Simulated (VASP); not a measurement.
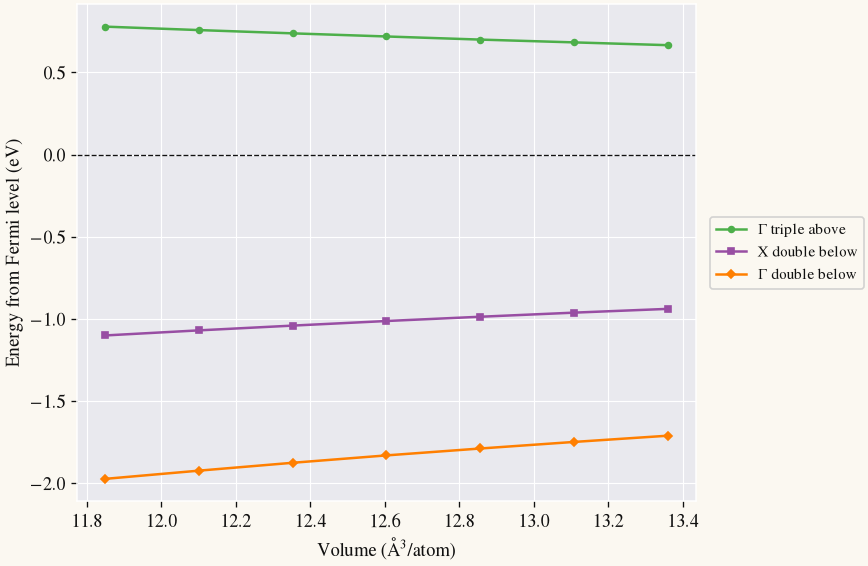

Levels at named k points against volume, from the Fermi level of each run. Each is named by its point, its degeneracy (spin aside) and its side of the Fermi level at the middle volume, where it is the nearest level on that side.

System: zincblende CuO, space group F-43m, 2 atoms in the primitive cell. The cell is scaled at fixed shape and fractional positions; at the middle volume, cubic a = 4.655 Å. Method: PBE, VASP PAW PBE potentials, release 64 (Cu, O), no spin polarisation, no spin-orbit coupling, 10×10×10 k mesh, 520 eV cutoff, Fermi-Dirac smearing of 0.05 eV (VASP).

> How does each level move against the Fermi level from 11.85 Å³/atom to 13.36 Å³/atom?

Γ triple above goes from +0.78 to +0.67 eV, X double below goes from −1.10 to −0.94 eV and Γ double below goes from −1.97 to −1.71 eV.

```
       volume  Γ triple above (eV)  X double below (eV)  Γ double below (eV)
11.85 Å³/atom                 0.78                −1.10                −1.97
12.10 Å³/atom                 0.76                −1.07                −1.92
12.35 Å³/atom                 0.74                −1.04                −1.88
12.60 Å³/atom                 0.72                −1.01                −1.83
12.86 Å³/atom                 0.70                −0.99                −1.79
13.11 Å³/atom                 0.68                −0.96                −1.75
13.36 Å³/atom                 0.67                −0.94                −1.71
```

An odd number of electrons without spin polarisation forces a metal; a magnetic or distorted state may lie lower. The run has no spin polarisation, though such a crystal can be magnetic. Semilocal functionals often make such compounds metallic where correlation or magnetic order opens a gap, which also shifts bond lengths. The usual form of CuO is monoclinic. The cell was built from a pattern and not relaxed, so its bond lengths can be off. The Fermi level is that of this mesh and smearing. The pressure runs from −2 to −14 GPa along the series.

Wall-clock times with 2 atoms in the input: PBE single point, 7.6 s; PBE equation of state (6 runs), 8.3 to 17 s each. They ran on one MPI rank of Intel Xeon 6975P-C (Granite Rapids). Launch command: `mpirun -np 1 vasp_std > vasp.out`. This isn't a like-for-like benchmark. The hosts were shared with other jobs, which can slow a run.
